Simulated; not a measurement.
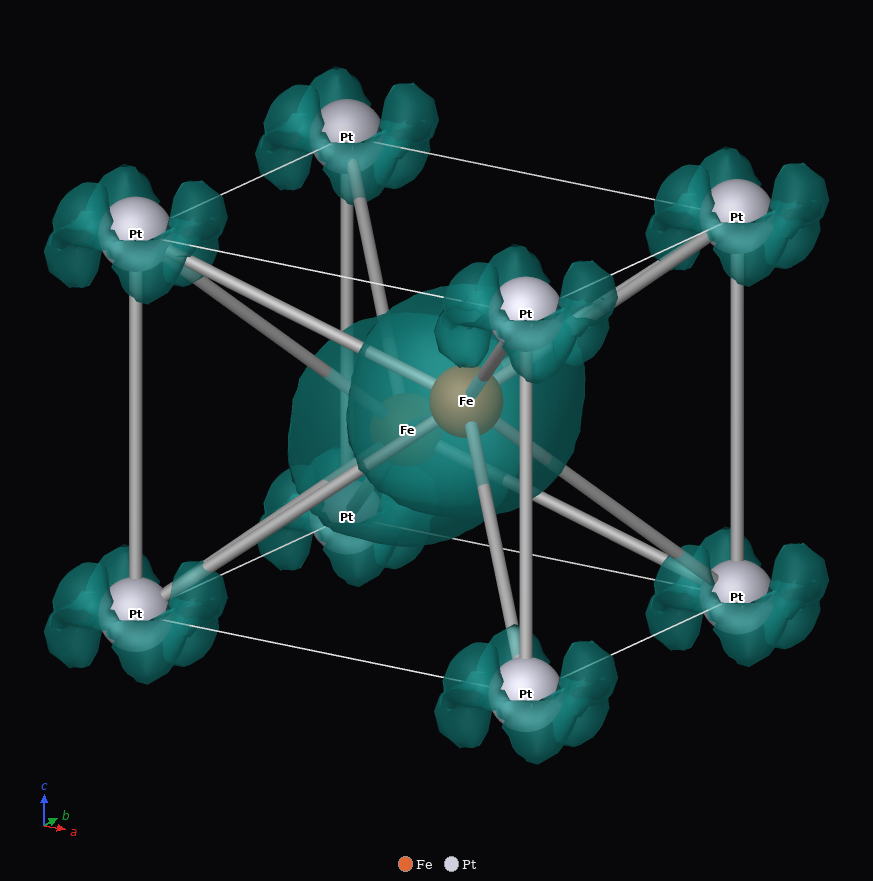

The picture shows: Fe2Pt. Isosurfaces of the spin density (up minus down) at +0.2 (teal) and −0.2 e/Å³ (pink), seen slightly off an axis. Sticks mark near contacts.

Space group P-3m1; a structure generated by program, which may or may not match a known phase; spin-polarised.

Method: DFT PBE, scalar-relativistic, plane waves, PAW.

In a PAW calculation such maps are meaningful between the atoms, not at the nuclei.

> Describe the spin distribution.

The largest spin moments sit on Fe: +2.8 μB (×2) in one cell of 3 atoms, with smaller moments on other sites: Pt (up to +0.46 μB): parallel moments (a ferromagnetic arrangement) in this solution. The cell of the calculation (3 atoms) carries 5.9 μB of net spin moment. Only one sign reaches the isovalue.

Time and hardware: the PBE cell relaxation behind this (3 atoms in its input) needed 9.2 min (wall time) on one thread of Intel Xeon at 2.5 GHz (Skylake/Cascade Lake), with a peak memory of 0.85 GiB. The host was shared with other jobs. The program was a development build.
